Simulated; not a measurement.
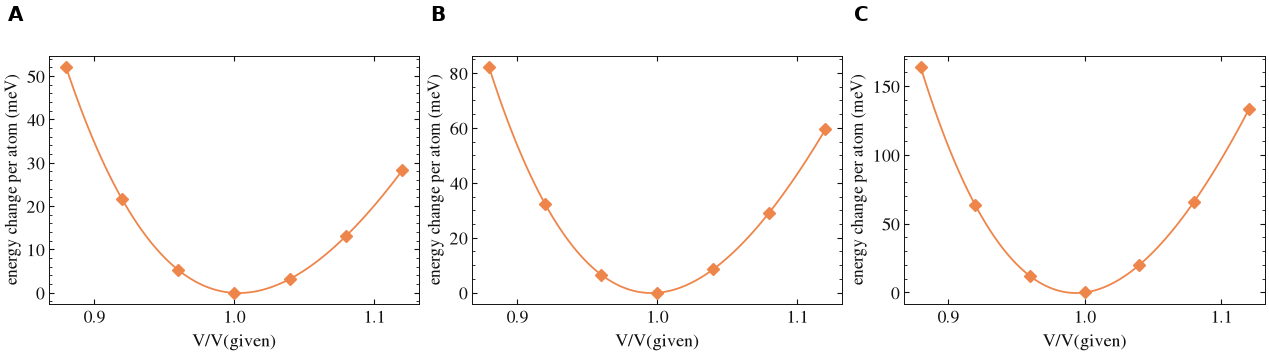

Each panel shows the energy change per atom against V/V(given) for one of these solids: Bi, Fm-3m (No. 225), 32.5 Å³/atom; In, P6/mmm (No. 191), 28.9 Å³/atom; Mo, Pm-3m (No. 221), 17.9 Å³/atom.

How it was computed, with an electronic-structure code: plane-wave DFT, scalar-relativistic PAW made under PBE with cores redone for the functional, no dispersion; the given relaxed cell is scaled uniformly, energy at zero smearing counts from the unscaled cell, pressure at the given Fermi-Dirac smearing is positive in compression. Level: revPBE, no spin polarisation.

Match the panels to the solids.

A is In (energy change per atom from 0.00 meV to 52.06 meV, V0 28.97 Å³/atom, B0 29.1 GPa); B is Bi (energy change per atom from 0.00 meV to 82.18 meV, V0 32.38 Å³/atom, B0 47.5 GPa); C is Mo (energy change per atom from 0 meV to 164 meV, V0 17.74 Å³/atom, B0 184 GPa).

Timing: 21 timed runs behind this (revPBE equation of state) took 0.79 to 4 s of wall time each (median 2.2 s), on 2 threads (processor not recorded). The program was a development build.
